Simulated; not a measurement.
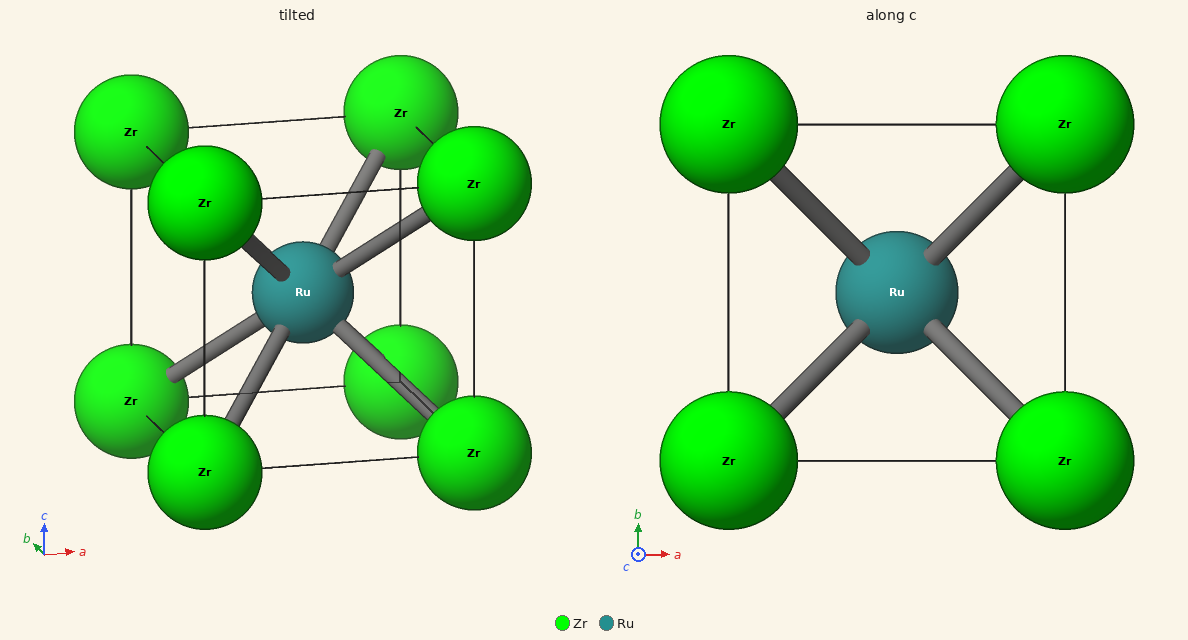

Ball-and-stick representation of a periodic structure, projected slightly off an axis and along the c axis. The parallelepiped is the conventional unit cell. Cell: a = 3.27 Å, b = 3.27 Å, c = 3.27 Å, α = 90.00°, β = 90.00°, γ = 90.00°.

The structure comes from a structure type known for this compound. Earlier steps of the study may have refined or changed the cell and positions. An electronic-structure calculation with the program was run on it.

Describe the crystal.

Chemical formula ZrRu. Space group: Pm-3m (No. 221). Lattice: primitive cubic. The structure is of the kind named caesium chloride (CsCl, B2) type. In the cell are 1 Zr, 1 Ru, which makes 1 formula unit. Around each Zr lie eight Ru in a cubic arrangement at about 2.8 Å. The neighbours of Ru are eight Zr in a cubic arrangement at about 2.8 Å. Some metal-metal contacts may not be counted. The bonds build a three-dimensional framework.

Method used: unnamed code, DFT PBE, scalar-relativistic, plane waves, PAW. It ran with plane waves up to 420 eV, a 10×10×10 k-point grid, Gaussian smearing of 0.05 eV, no spin polarisation.

How large a gap does the method give, if there is one?

No gap: in this calculation bands cross the Fermi level.

Predict the Bader charges.

Zr +1.42 e; Ru -1.42 e.

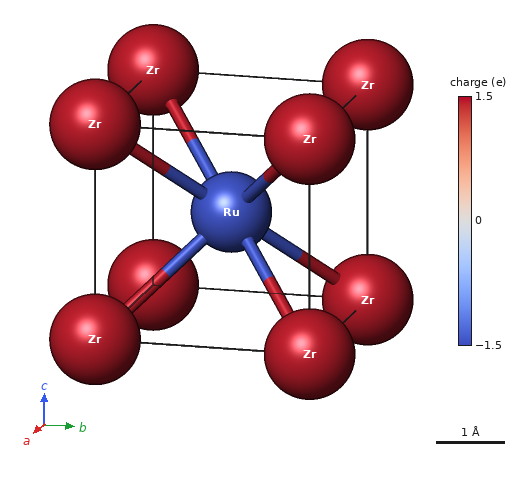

The atoms coloured by those charges. The run's cell of 2 atoms is drawn.

Is this the optimised geometry for these settings?

Yes. All forces vanish to within 0.01 eV/Å. The pressure is 0.0 GPa, close to zero.

Run time: the PBE single point behind this (2 atoms in its input) took 8.4 s (wall time) on 2 threads of Arm Neoverse V1, with a peak memory of 0.34 GiB. The command was `dft run input.yaml --threads 2 --pin off --max-ram 2662MiB --backend cpu --events-out ev --progress --plain --runs-dir out`. The host was shared with other jobs. The program was a development build.
